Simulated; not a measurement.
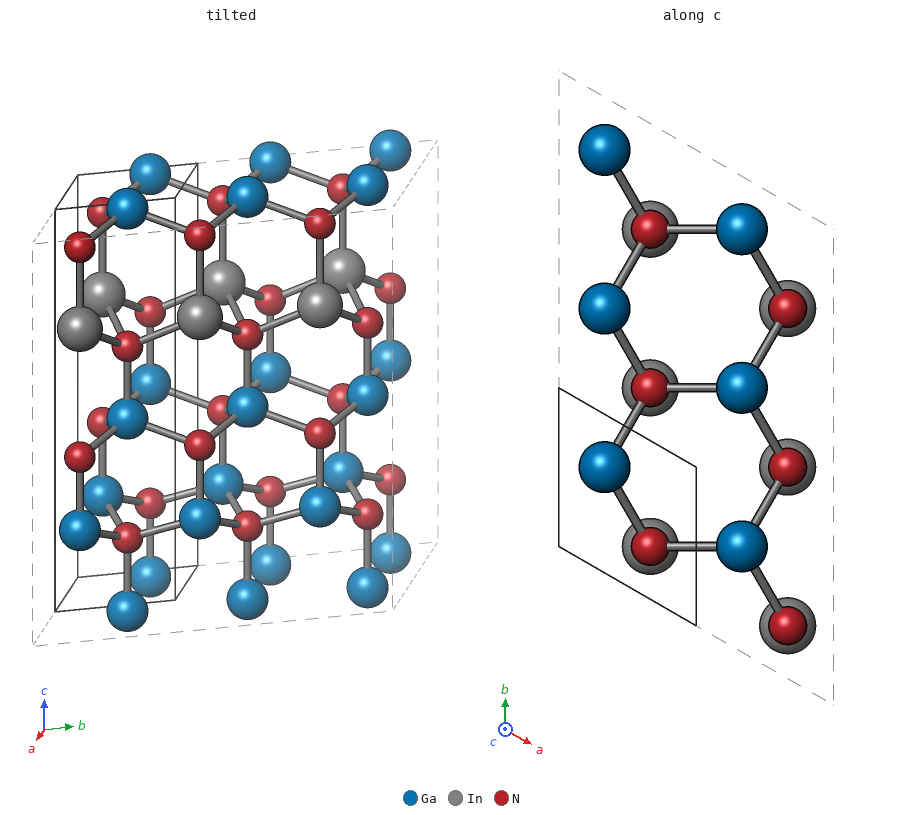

The image is a ball-and-stick drawing of a crystal, viewed slightly off an axis and along the c axis. The structure is repeated 2×3×1 times; solid lines mark one conventional unit cell.

InGa3N4, space group P3m1 (No. 156), a = 3.27 Å, b = 3.27 Å, c = 10.72 Å, α = 90.00°, β = 90.00°, γ = 120.00°.

Run with DFT, PBE, plane waves, PAW and these settings: plane waves up to 420 eV, 12×12×4 k-mesh, Fermi-Dirac smearing of 0.02 eV, no spin polarisation.

Question: Does it come out as a metal, or with a gap?

Answer: A semiconductor at this level, with a gap of 0.74 eV, direct.

Question: What pressure does the cell stand under at this volume?

Answer: The computed pressure is 5.5 GPa (compressed: it would expand).

It goes back to a structure type filled with these elements by a generator (whether the compound takes this form wasn't checked). Earlier steps of the study, as a rule a relaxation of our own, may have changed the cell and positions, so they can lie some per cent off the listed ones. It went into a calculation with the program.

At this level of theory the run's own cell isn't at rest (compressed, at 5 GPa), so its distances can differ from those at equilibrium, the more so the softer the solid.

Run time: the PBE band structure behind this (8 atoms in its input) took 12 s of wall time on 4 threads of Arm Neoverse V2, with a peak memory of 0.53 GiB. Command: `dft run input.yaml --threads 4 --pin off --max-ram 6451MiB --backend cpu --events-out ev --progress --plain --runs-dir out`. The host was shared, and the program was a development build.
